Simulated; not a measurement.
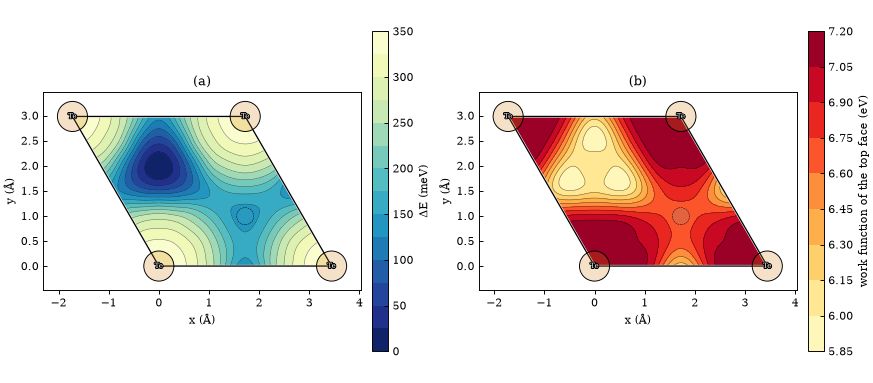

Br on a two-dimensional sheet of Te₂Mo of the 1T type (3 atoms of substrate and one adsorbate in a 1 × 1 cell). Br is moved over the surface cell; relaxed at each place: the height of the adsorbate's atoms; substrate rigid; the origin of the map has the adsorbate above Te2. Places are given modulo a cell vector. The map is drawn in real space over the plane of the surface. The scan uses a 6 × 6 grid; 10 points were computed and 26 follow by symmetry. Energies: meV, counted from the lowest grid point. With one adsorbate in each 1 × 1 cell, its nearest image is 3.4 Å away, so neighbouring adsorbates interact. Level of theory: DFT PBE+D3(BJ), scalar-relativistic, plane waves, PAW. Settings: cutoff 420 eV, k-mesh 9×9×1, gaussian smearing 0.1 eV, spin-polarised.

Panel (a) is the energy and panel (b) the computed work function of the top face on the same grid.

In the figure: filled contours, labelled circles for the atoms of the top layer and small ones for the second layer, the outline of one cell of the plane. Between grid points the surface is interpolated.

**How does the work function of the top face vary over the map, and what is it at the lowest grid point?**

It runs from 6.05 eV at (1/6, 3/6) of the cell vectors [nearest 1 Te at 2.81 Å] to 7.15 eV at the top site over a surface Te atom, (0/6, 0/6) of the cell vectors. At the lowest grid point, a threefold hollow over a third-layer Te atom, (2/6, 4/6) of the cell vectors, it is 6.13 eV.

| second ↓, first → | 0/6 | 1/6 | 2/6 | 3/6 | 4/6 | 5/6 |
| --- | --- | --- | --- | --- | --- | --- |
| 5/6 | 7.13 | 6.96 | 6.05 | 6.05 | 6.96 | 7.13 |
| 4/6 | 6.92 | 6.05 | 6.13 | 6.05 | 6.92 | 7.05 |
| 3/6 | 6.22 | 6.05 | 6.05 | 6.22 | 6.79 | 6.79 |
| 2/6 | 6.92 | 6.96 | 6.92 | 6.79 | 6.69 | 6.79 |
| 1/6 | 7.13 | 7.13 | 7.05 | 6.79 | 6.79 | 7.05 |
| 0/6 | 7.15 | 7.13 | 6.92 | 6.22 | 6.92 | 7.13 |

PAW datasets: the set soft_1.

Cost: the run behind this (4 atoms in its input) needed 27 min (wall time) on 2 threads of Arm Neoverse N1. Command: `dft run input.yaml --threads 2 --pin off --max-ram 6144MiB --backend cpu --events-out ev --progress --plain --runs-dir out`. The host was shared with other jobs. The program was a development build.
